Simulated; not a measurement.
```cif
data_structure
_symmetry_space_group_name_H-M 'P 1'
_symmetry_Int_Tables_number 1
_cell_length_a 5.6649
_cell_length_b 5.7794
_cell_length_c 4.0462
_cell_angle_alpha 90.000
_cell_angle_beta 90.000
_cell_angle_gamma 90.000
_cell_volume 132.47
loop_
_atom_site_label
_atom_site_type_symbol
_atom_site_fract_x
_atom_site_fract_y
_atom_site_fract_z
_atom_site_occupancy
K1 K 0.00000 0.00000 0.00000 1
K2 K 0.50000 0.50000 0.00000 1
Zn1 Zn 0.00000 0.50000 0.50000 1
Zn2 Zn 0.50000 0.00000 0.50000 1
F1 F 0.00000 0.50000 0.00000 1
F2 F 0.50000 0.00000 0.00000 1
F3 F 0.25000 0.75000 0.50000 1
F4 F 0.75000 0.25000 0.50000 1
F5 F 0.25000 0.25000 0.50000 1
F6 F 0.75000 0.75000 0.50000 1
```

Space group Cmmm; started from the cubic perovskite prototype, which need not be the ambient phase; changed on purpose from its base cell (shear xy strain -2.0%).

The calculation used DFT, r2SCAN, plane waves, PAW.

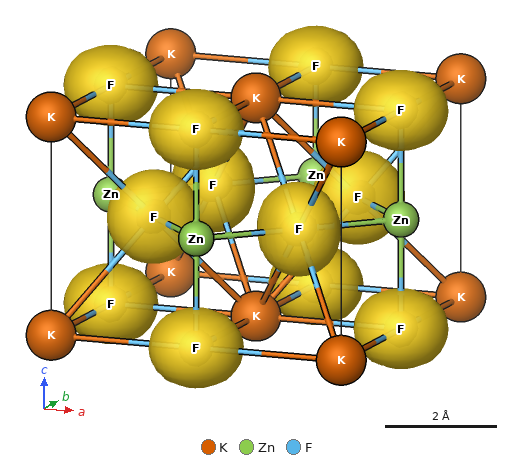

KZnF$_{3}$. Isosurface of the ELF at 0.7 (yellow), seen slightly off an axis. Core shells and regions of very low density are left out. Sticks mark near contacts.

In a PAW calculation such maps are meaningful between the atoms, not at the nuclei.

**Identify the bonds, lone pairs and shells in this picture.**

The ELF exceeds this value in six regions wrapped around F (the valence shell of each), counted in one cell of 10 atoms. Any copies at cell faces, edges or corners count once. Along the contacts the grid gives the following. Zn–F (2.02 Å): the ELF peaks at about 0.80 in the valence shell of F, 0.6 Å from its nucleus, and is about 0.10 at the midpoint (no localised pair shows between them). K–F (2.83 Å): the ELF is about 0 at the midpoint: a closed-shell, largely ionic contact.

Timing: the r2SCAN single point behind this (5 atoms in its input) took 4.7 s of wall time on 4 threads of Arm Neoverse V1, with a peak memory of 0.53 GiB. The command was `dft run input.yaml --threads 4 --pin off --max-ram 4608MiB --backend cpu --events-out ev --progress --plain --runs-dir out`. The host was shared with other jobs. The program was a development build.
